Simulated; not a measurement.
Consider HfSi₂.

The calculation's input:

```
crystal:
  lattice:
    - [1.8566944318, -7.421203662, 0.0]
    - [1.8566944318, 7.421203662, 0.0]
    - [0.0, 0.0, 3.7044434724]
  atoms:
    - { symbol: Hf, position: [0.6059530205, 0.3940469795, 0.25] }
    - { symbol: Hf, position: [0.3940469795, 0.6059530205, 0.75] }
    - { symbol: Si, position: [0.9462729954, 0.0537270046, 0.25] }
    - { symbol: Si, position: [0.0537270046, 0.9462729954, 0.75] }
    - { symbol: Si, position: [0.2499207096, 0.7500792904, 0.25] }
    - { symbol: Si, position: [0.7500792904, 0.2499207096, 0.75] }
basis:
  ecutwfc: 420
  ecutrho_ratio: 4
kpoints:
  mp_grid: { grid: [8, 8, 8] }
hamiltonian:
  xc: pbe
scf:
  occupations: { method: gaussian, width: 0.05 }
output:
  forces: true
  stress: true
  eigenvalues: true
  populations: true
  write_density: true
  write_potential: true
  elf: true
  volumetric_format: npy
magnetization:
  noncollinear: true
  spin_orbit: true
relax:
  f_tol: 0.01
  max_steps: 40
  cell: { stress_tol: 0.1, fix: [volume] }
```

Run with:

```sh
dft run input.yaml --threads 4 --pin off --max-ram 7168MiB --backend cpu --events-out ev --progress --plain --runs-dir out
```

Below, planes, directions and counts refer to the conventional cell (a = 3.71 Å, b = 14.88 Å, c = 3.70 Å, α = 90.00°, β = 90.00°, γ = 90.00°).

The fields are those of the run's last geometry, not of the input's.

Space group Cmcm; started from the ZrSi2 prototype; changed on purpose from its base cell (volume × 1.040); computed pressure about −5 GPa in this cell.

Method: DFT PBE, spin-orbit coupling, plane waves, PAW.

**What will maps of the valence pseudo-density and electron localisation function show?**

Hf–Si (2.83 Å): ρ is about 0.28 e/Å³ halfway; the ELF peaks at about 0.80 in the valence shell of Si, 1.0 Å from its nucleus, and is about 0.40 at the midpoint.
Hf–Si (3.02 Å): the density is about 0.21 e/Å³ at the midpoint; the ELF peaks at about 0.55 in the valence shell of Si, 1.0 Å from its nucleus, and is about 0.25 at the midpoint: no shared electron pair shows on this line.

**Metal or insulator at this level of theory?**

It has no gap at the Fermi level in this calculation.

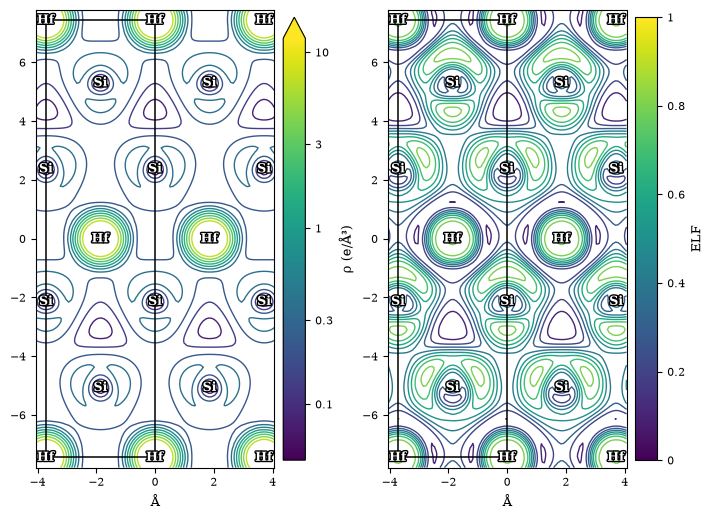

Computed valence pseudo-density and electron localisation function on the (001) plane of the conventional cell, in this order. 

Run time: the PBE fixed-volume relaxation with spin-orbit coupling behind this (6 atoms in its input) took 3.7 min of wall time on 4 threads of AMD EPYC 7R43 (Zen 3), with a peak memory of 1.8 GiB. The host was shared with other jobs. The program was a development build.
